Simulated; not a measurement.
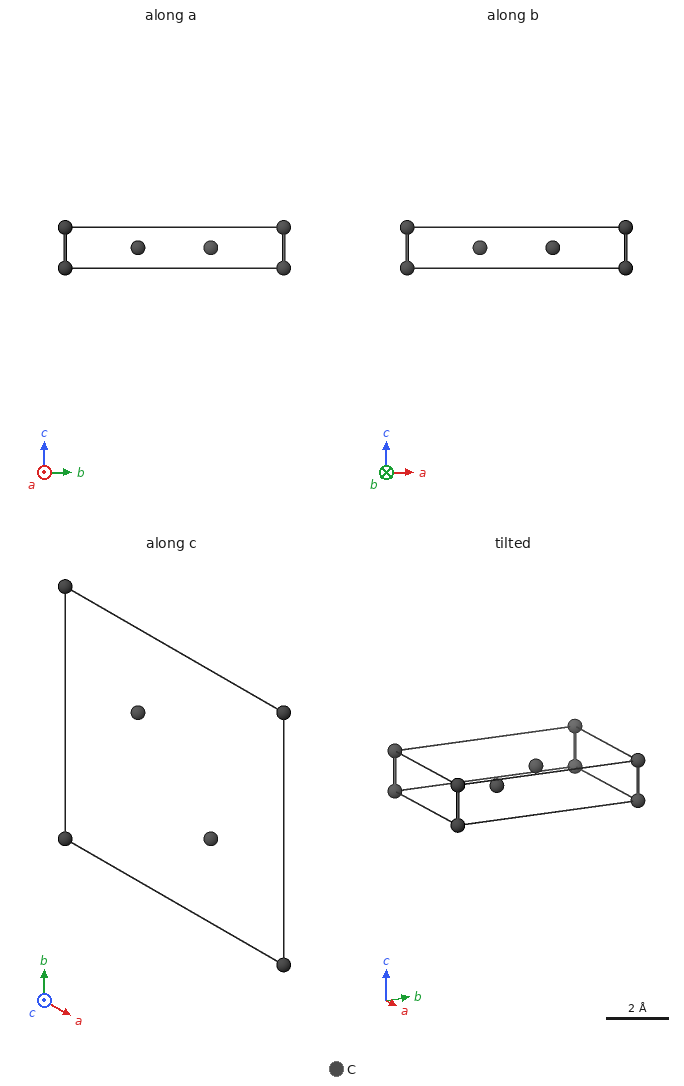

View along the a axis, along the b axis, along the c axis and slightly off an axis, drawn as a ball-and-stick model. The conventional unit cell is drawn as a box.

Lattice parameters: a = 8.1907 Å, b = 8.1907 Å, c = 1.3212 Å, α = 90.000°, β = 90.000°, γ = 120.000°.

From the views, write a CIF in P1 with every atom of the cell.

```cif
data_structure
_symmetry_space_group_name_H-M 'P 1'
_symmetry_Int_Tables_number 1
_cell_length_a 8.1907
_cell_length_b 8.1907
_cell_length_c 1.3212
_cell_angle_alpha 90.000
_cell_angle_beta 90.000
_cell_angle_gamma 120.000
_cell_volume 76.76
loop_
_atom_site_label
_atom_site_type_symbol
_atom_site_fract_x
_atom_site_fract_y
_atom_site_fract_z
_atom_site_occupancy
C1 C 0.0000 0.0000 0.0000 1
C2 C 0.3333 0.6667 0.5000 1
C3 C 0.6667 0.3333 0.5000 1
```

Provenance: a structure type filled with this element by a generator (whether the element takes this form wasn't checked). Earlier steps of the study may have refined or changed the cell and positions. A calculation with the program used it as input.

At this level of theory the cell isn't at rest (stretched, at -7 GPa), so its distances can differ from those at equilibrium, the more so the softer the solid.

Run time: the revPBE equation of state behind this (3 atoms in its input) took 0.99 s (wall time) on 2 threads of Intel Xeon 6975P-C (Granite Rapids). The host was shared, so the time is rough. The program was a development build.
